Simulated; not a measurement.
# Run report: CaO, geometry relaxation (part 2 of 2)

The same run, continued: CaO (8 atoms in the cell); DFT PBE, scalar-relativistic, plane waves, PAW, no spin polarisation; cutoff 420 eV, 6×6×6 k-mesh, Gaussian smearing of 0.02 eV. The structure was made by a generator, so it may or may not be a known phase.

Geometry of the input (Å; fractional positions):
```
-3.5185  3.5185  3.5185
3.5185  -3.5185  3.5185
3.5185  3.5185  -3.5185
Ca 0.3253  0.0000  0.0000
Ca 0.6747  0.6747  0.6747
Ca 0.0000  0.3253  -0.0000
Ca -0.0000  -0.0000  0.3253
O  -0.0000  0.6747  -0.0000
O  0.3253  0.3253  0.3253
O  0.6747  0.0000  0.0000
O  0.0000  -0.0000  0.6747
```

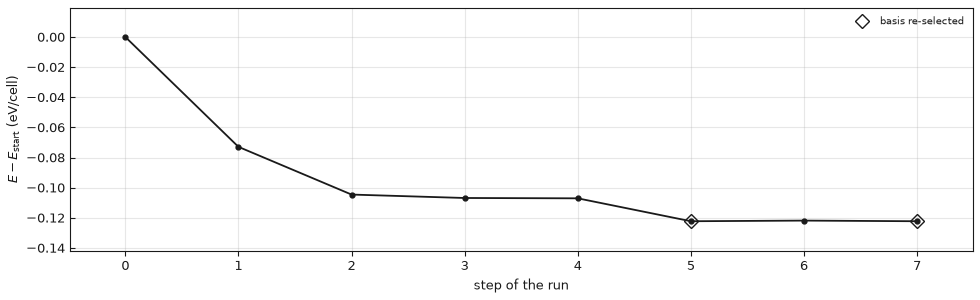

Progress of the relaxation, step by step (the first geometry is step 0 here and step 1 in the log).

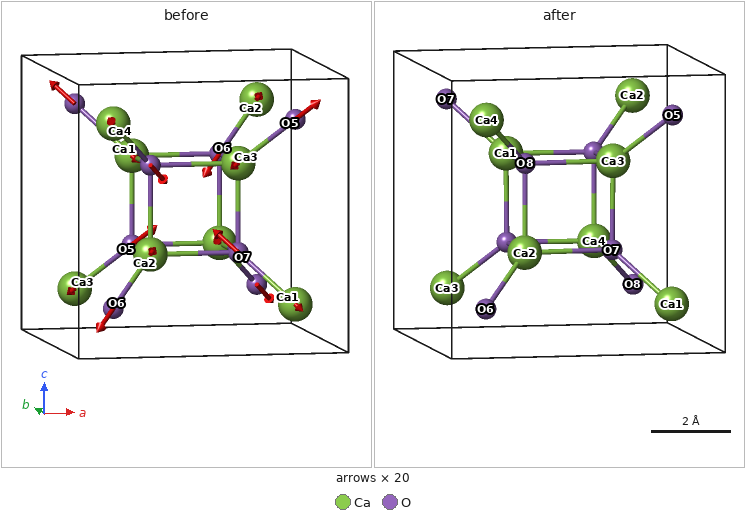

Before (left) and after (right) the relaxation, at one scale (ball-and-stick view of the cell 2 times as large as that of the calculation, set on its symmetry axes, seen slightly off an axis). The red arrows give the displacements (without the part carried along by the change of the cell), magnified 20 times. The energy falls by 0.122 eV per cell of the calculation in 5 geometry steps. Largest force component: 0.36 eV/Å at the start, 0.00071 eV/Å at the end. The pressure goes from 2.51 to 0.02 GPa. 1 further SCF at an unchanged geometry re-selected the plane-wave basis for the new cell. The largest moves relative to the cell, 0.048 Å, are those of O5, O6, O7 and O8. Largest moves by element: O 0.048 Å, Ca 0.015 Å. The volume changes by +4.2 %, with a = b = c 7.037 → 7.135 Å (+1.4 %). Distances before and after: Ca1–O7 2.129 → 2.222 Å, Ca1–O5 2.289 → 2.285 Å. The space group stays I-43m (No. 217). The energy change given includes the shifts at the re-selections in mid-walk, which come without any move. A last SCF at the same geometry on a re-selected plane-wave basis shifts the energy by −0.4 meV per cell of the calculation. (Atoms are counted from 1 in the order of the input.)

```
basis re-selected at this cell: Δ(F+E_penalty+E_count) = -4.307e-4 eV, ΔP = +0.003 GPa vs the last step (what re-selecting the basis moved, of the pressure what is left beyond the Pulay correction that the steps carried, after the strain that the cell walked since its last selection, with what the two solves' SCF thresholds leave and, on support functions, any second-order correction that the steps lacked; it is no measure of the basis error at this ecutwfc). This SCF's stress stands 1.94e-2 GPa from its target on what of the cell is left free (relax.cell.stress_tol is 5.00e-2 GPa) and its largest allowed force component is 7.12e-4 eV/Å (relax.f_tol is 1.00e-2 eV/Å): within both
SCF converged after 6 iterations
Free energy (F): -9548.873995 eV
Harris-Foulkes:  -9548.873995 eV  (|F-HF|=3.27e-11)
Internal energy: -9548.873995 eV  (E = F + TS)
E sigma→0 (E₀):  -9548.873995 eV
Fermi energy:    3.963698 eV
--- Per-component energies (eV) ---
  E_band       = -695.572891
  E_kinetic    = 1821.538492
  E_local      = -5982.055608  (includes V_loc(G=0)·N_el)
  E_nonlocal   = 446.550465
  E_hartree    = 2244.184951
  E_xc         = -850.681232
  E_vxc        = -1069.806018  (∫ρ·V_xc dr)
  E_paw        = -4065.156002  (= ΣΔE_a)
  E_vpaw       = -400.180003  (= ΣTr[D̂ρ^β])
  E_aug_tail   = 0.009673  (compensation charges beyond the density's cutoff)
  E_ewald      = -3163.264734
  E_smearing   = -0.000000  (= −TS)
  E_closure    = 0.000000  (closes the sum)
  Σ components = -9548.873995   (vs F -9548.873995, Δ=0.00e0)
--- Forces (eV/Å), atoms counted from 1 ---
  atom   1  Ca     0.00071207    -0.00071207    -0.00071207
  atom   2  Ca     0.00071207     0.00071207     0.00071207
  atom   3  Ca    -0.00071207     0.00071207    -0.00071207
  atom   4  Ca    -0.00071207    -0.00071207     0.00071207
  atom   5  O      0.00049261    -0.00049261     0.00049261
  atom   6  O     -0.00049261    -0.00049261    -0.00049261
  atom   7  O     -0.00049261     0.00049261     0.00049261
  atom   8  O      0.00049261     0.00049261    -0.00049261
  max |Σ_I F_I| component: 7.48e-18 eV/Å
--- Stress (GPa, compression-positive) ---
        0.019352       0.000000       0.000000
        0.000000       0.019352      -0.000000
        0.000000       0.000000       0.019352
  P = ⅓ Tr σ = 0.0194 GPa (0.194 kbar)
--- Band table (eV; the first three rows and the last of 16) ---
  k-point 0: bands = ["-34.6353", "-34.5667", "-34.5667", "-34.5667", "-16.2323", "-16.2323", "-16.2323", "-15.9302", "-15.7593", "-15.7593", "-15.6926", "-15.6926", "-15.6926", "-15.5141", "-15.5141", "-15.5141", "-12.0177", "-11.2532", "-11.2532", "-11.2532", "1.9354", "1.9354", "1.9354", "1.9815", "1.9815", "2.2524", "2.2524", "2.2524", "2.4610", "2.4865", "2.4865", "2.4865", "5.2386", "7.5481", "7.5481", "8.9776", "8.9776", "8.9776", "9.2203", "10.2771"]
  k-point 1: bands = ["-34.6330", "-34.5682", "-34.5676", "-34.5667", "-16.2537", "-16.2328", "-16.2055", "-15.9142", "-15.7722", "-15.7696", "-15.6874", "-15.6851", "-15.6779", "-15.5410", "-15.5194", "-15.5155", "-11.9569", "-11.2973", "-11.2608", "-11.2529", "1.7922", "1.7969", "1.9213", "2.0227", "2.0759", "2.1292", "2.2662", "2.2665", "2.4745", "2.5045", "2.5084", "2.5671", "5.5162", "7.6240", "7.6992", "8.9198", "9.0339", "9.0983", "9.4088", "10.2086"]
  k-point 2: bands = ["-34.6278", "-34.5717", "-34.5692", "-34.5667", "-16.2873", "-16.2336", "-16.1295", "-15.9282", "-15.7893", "-15.7872", "-15.6802", "-15.6697", "-15.6564", "-15.5748", "-15.5355", "-15.5191", "-11.8005", "-11.4216", "-11.2759", "-11.2522", "1.6165", "1.6511", "1.8687", "1.9445", "2.0668", "2.1457", "2.2959", "2.3023", "2.4465", "2.5367", "2.5601", "2.6724", "6.2071", "7.6083", "8.0895", "8.9237", "9.0888", "9.3421", "9.7702", "9.9621"]
  k-point 15: bands = ["-34.6142", "-34.5738", "-34.5738", "-34.5738", "-16.4770", "-16.0075", "-16.0075", "-16.0075", "-15.8359", "-15.8359", "-15.6328", "-15.6328", "-15.6328", "-15.5701", "-15.5701", "-15.5701", "-11.5899", "-11.5899", "-11.5899", "-10.9849", "0.9245", "2.0186", "2.0186", "2.0186", "2.1561", "2.1561", "2.3604", "2.3604", "2.3604", "2.6226", "2.6226", "2.6226", "7.1983", "7.1983", "8.2220", "8.2220", "8.2220", "9.2296", "9.3485", "9.3485"]
--- Relaxed structure (6 steps of the walk, 6 accepted, 2 SCFs on fresh bases) ---
  F+E_penalty+E_count = -9548.87399500 eV   max|allowed force component| = 7.121e-4 eV/Å   (the final SCF, on the basis selected at the relaxed cell)
  cell:  # Å, volume = 181.6174 Å³
    - [-3.567515426444464, 3.567515426444464, 3.567515426444464]
    - [3.567515426444464, -3.567515426444464, 3.567515426444464]
    - [3.567515426444464, 3.567515426444464, -3.567515426444464]
  atoms:
    - { symbol: Ca, position: [0.32288968943763335, 0.0, 0.0] }
    - { symbol: Ca, position: [0.6771103105623668, 0.6771103105623668, 0.6771103105623668] }
    - { symbol: Ca, position: [0.0, 0.32288968943763335, 0.0] }
    - { symbol: Ca, position: [0.0, 0.0, 0.32288968943763335] }
    - { symbol: O, position: [0.0, 0.6824388220520434, 0.0] }
    - { symbol: O, position: [0.3175611779479565, 0.3175611779479565, 0.3175611779479565] }
    - { symbol: O, position: [0.6824388220520434, 0.0, 0.0] }
    - { symbol: O, position: [0.0, 0.0, 0.6824388220520434] }
```

### Trajectory as extended XYZ (Å, eV, eV/Å), 8 frames, from step=1 to step=8
```
8
Lattice="-3.5185 3.5185 3.5185 3.5185 -3.5185 3.5185 3.5185 3.5185 -3.5185" Properties=species:S:1:pos:R:3:forces:R:3 step=1 energy=-9548.75171 pressure_GPa=2.51
Ca   -1.1446    1.1446    1.1446    0.2572  -0.2572  -0.2572
Ca    2.3739    2.3739    2.3739    0.2572   0.2572   0.2572
Ca    1.1446   -1.1446    1.1446   -0.2572   0.2572  -0.2572
Ca    1.1446    1.1446   -1.1446   -0.2572  -0.2572   0.2572
O     2.3739   -2.3739    2.3739    0.3593  -0.3593   0.3593
O     1.1446    1.1446    1.1446   -0.3593  -0.3593  -0.3593
O    -2.3739    2.3739    2.3739   -0.3593   0.3593   0.3593
O     2.3739    2.3739   -2.3739    0.3593   0.3593  -0.3593
8
Lattice="-3.5591 3.5591 3.5591 3.5591 -3.5591 3.5591 3.5591 3.5591 -3.5591" Properties=species:S:1:pos:R:3:forces:R:3 step=2 energy=-9548.82462 pressure_GPa=0.04
Ca   -1.1681    1.1681    1.1681    0.3161  -0.3161  -0.3161
Ca    2.3910    2.3910    2.3910    0.3161   0.3161   0.3161
Ca    1.1681   -1.1681    1.1681   -0.3161   0.3161  -0.3161
Ca    1.1681    1.1681   -1.1681   -0.3161  -0.3161   0.3161
O     2.4284   -2.4284    2.4284    0.0845  -0.0845   0.0845
O     1.1307    1.1307    1.1307   -0.0845  -0.0845  -0.0845
O    -2.4284    2.4284    2.4284   -0.0845   0.0845   0.0845
O     2.4284    2.4284   -2.4284    0.0845   0.0845  -0.0845
8
Lattice="-3.5675 3.5675 3.5675 3.5675 -3.5675 3.5675 3.5675 3.5675 -3.5675" Properties=species:S:1:pos:R:3:forces:R:3 step=3 energy=-9548.85629 pressure_GPa=-0.17
Ca   -1.1517    1.1517    1.1517    0.0187  -0.0187  -0.0187
Ca    2.4158    2.4158    2.4158    0.0187   0.0187   0.0187
Ca    1.1517   -1.1517    1.1517   -0.0187   0.0187  -0.0187
Ca    1.1517    1.1517   -1.1517   -0.0187  -0.0187   0.0187
O     2.4294   -2.4294    2.4294    0.0561  -0.0561   0.0561
O     1.1381    1.1381    1.1381   -0.0561  -0.0561  -0.0561
O    -2.4294    2.4294    2.4294   -0.0561   0.0561   0.0561
O     2.4294    2.4294   -2.4294    0.0561   0.0561  -0.0561
8
Lattice="-3.5656 3.5656 3.5656 3.5656 -3.5656 3.5656 3.5656 3.5656 -3.5656" Properties=species:S:1:pos:R:3:forces:R:3 step=4 energy=-9548.85856 pressure_GPa=-0.04
Ca   -1.1515    1.1515    1.1515    0.0058  -0.0058  -0.0058
Ca    2.4141    2.4141    2.4141    0.0058   0.0058   0.0058
Ca    1.1515   -1.1515    1.1515   -0.0058   0.0058  -0.0058
Ca    1.1515    1.1515   -1.1515   -0.0058  -0.0058   0.0058
O     2.4322   -2.4322    2.4322    0.0125  -0.0125   0.0125
O     1.1335    1.1335    1.1335   -0.0125  -0.0125  -0.0125
O    -2.4322    2.4322    2.4322   -0.0125   0.0125   0.0125
O     2.4322    2.4322   -2.4322    0.0125   0.0125  -0.0125
8
Lattice="-3.5651 3.5651 3.5651 3.5651 -3.5651 3.5651 3.5651 3.5651 -3.5651" Properties=species:S:1:pos:R:3:forces:R:3 step=5 energy=-9548.85879 pressure_GPa=-0.00
Ca   -1.1513    1.1513    1.1513    0.0000   0.0000   0.0000
Ca    2.4138    2.4138    2.4138    0.0000   0.0000   0.0000
Ca    1.1513   -1.1513    1.1513    0.0000   0.0000   0.0000
Ca    1.1513    1.1513   -1.1513    0.0000   0.0000   0.0000
O     2.4329   -2.4329    2.4329    0.0003  -0.0003   0.0003
O     1.1322    1.1322    1.1322   -0.0003  -0.0003  -0.0003
O    -2.4329    2.4329    2.4329   -0.0003   0.0003   0.0003
O     2.4329    2.4329   -2.4329    0.0003   0.0003  -0.0003
8
Lattice="-3.5651 3.5651 3.5651 3.5651 -3.5651 3.5651 3.5651 3.5651 -3.5651" Properties=species:S:1:pos:R:3:forces:R:3 step=6 energy=-9548.87399 pressure_GPa=0.14
Ca   -1.1513    1.1513    1.1513    0.0000   0.0000   0.0000
Ca    2.4138    2.4138    2.4138    0.0000   0.0000   0.0000
Ca    1.1513   -1.1513    1.1513    0.0000   0.0000   0.0000
Ca    1.1513    1.1513   -1.1513    0.0000   0.0000   0.0000
O     2.4329   -2.4329    2.4329    0.0004  -0.0004   0.0004
O     1.1322    1.1322    1.1322   -0.0004  -0.0004  -0.0004
O    -2.4329    2.4329    2.4329   -0.0004   0.0004   0.0004
O     2.4329    2.4329   -2.4329    0.0004   0.0004  -0.0004
8
Lattice="-3.5675 3.5675 3.5675 3.5675 -3.5675 3.5675 3.5675 3.5675 -3.5675" Properties=species:S:1:pos:R:3:forces:R:3 step=7 energy=-9548.87356 pressure_GPa=0.02
Ca   -1.1519    1.1519    1.1519    0.0007  -0.0007  -0.0007
Ca    2.4156    2.4156    2.4156    0.0007   0.0007   0.0007
Ca    1.1519   -1.1519    1.1519   -0.0007   0.0007  -0.0007
Ca    1.1519    1.1519   -1.1519   -0.0007  -0.0007   0.0007
O     2.4346   -2.4346    2.4346    0.0005  -0.0005   0.0005
O     1.1329    1.1329    1.1329   -0.0005  -0.0005  -0.0005
O    -2.4346    2.4346    2.4346   -0.0005   0.0005   0.0005
O     2.4346    2.4346   -2.4346    0.0005   0.0005  -0.0005
8
Lattice="-3.5675 3.5675 3.5675 3.5675 -3.5675 3.5675 3.5675 3.5675 -3.5675" Properties=species:S:1:pos:R:3:forces:R:3 step=8 energy=-9548.87399 pressure_GPa=0.02
Ca   -1.1519    1.1519    1.1519    0.0007  -0.0007  -0.0007
Ca    2.4156    2.4156    2.4156    0.0007   0.0007   0.0007
Ca    1.1519   -1.1519    1.1519   -0.0007   0.0007  -0.0007
Ca    1.1519    1.1519   -1.1519   -0.0007  -0.0007   0.0007
O     2.4346   -2.4346    2.4346    0.0005  -0.0005   0.0005
O     1.1329    1.1329    1.1329   -0.0005  -0.0005  -0.0005
O    -2.4346    2.4346    2.4346   -0.0005   0.0005   0.0005
O     2.4346    2.4346   -2.4346    0.0005   0.0005  -0.0005
```

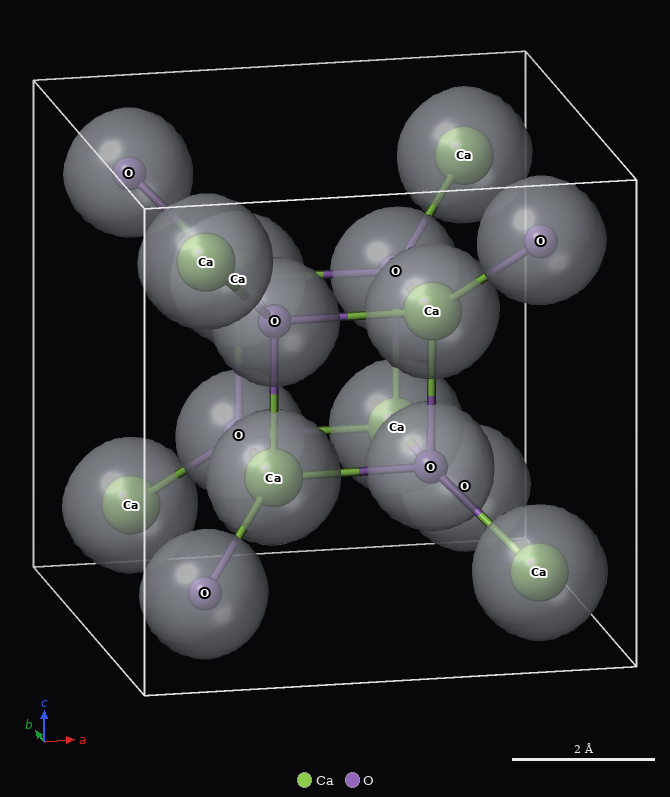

Isosurface of the valence electron density at 0.5 e/Å³ (grey), seen slightly off an axis. Sticks mark near contacts. The outline is the cell set on symmetry axes. At this value the density breaks into separate islands; it holds about 80 % of the electrons treated as valence (semicore included). It is pinched off along the Ca–O (2.22 Å) and Ca–O (2.28 Å) contacts. On the grid the lowest density along these lines, outside the cores, is 0.38 e/Å³ (Ca–O, 2.22 Å) and 0.33 e/Å³ (Ca–O, 2.28 Å). The plotted fields are those of the smooth pseudo-waves, so they aren't physical inside the PAW spheres.

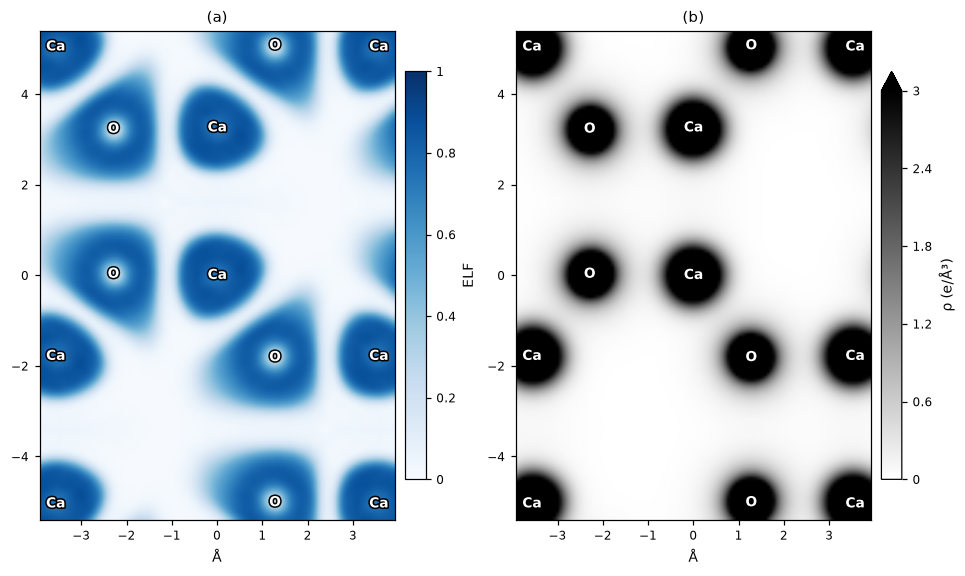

(a) ELF; (b) valence electron density on the (101) plane of the conventional cell. Atoms in the plane: Ca and O. Ca–O (2.22 Å): the density is about 0.37 e/Å³ at the midpoint; the ELF peaks at about 0.85 in the valence shell of O, 0.6 Å from its nucleus, and drops to about 0.10 between the two atoms. Away from the nuclei the density in this plane falls to 0.004 e/Å³ at its lowest. The strong features right at Ca lie inside the PAW spheres (semicore, d or f shells) and say nothing about bonding.

### Summary

| quantity | value |
| --- | --- |
| outcome | converged |
| space group (tolerance 0.01 Å) | I-43m (217) |
| electrons treated | 64 |
| free energy | −9548.8740 eV |
| Fermi energy | 3.964 eV |
| gap on the k-point mesh | 2.55 eV |
| pressure | 0.02 GPa |
| final volume | 181.62 Å³ |
| largest force (length of the vector) at the end | 0.001 eV/Å |
| final cell | a = 6.179 Å, b = 6.179 Å, c = 6.179 Å, α = 109.47°, β = 109.47°, γ = 109.47° |
| wall time | 68 s |
| peak memory | 0.41 GiB |

Hardware used: one thread of Arm Neoverse V2. The host was shared, and the program was a development build.
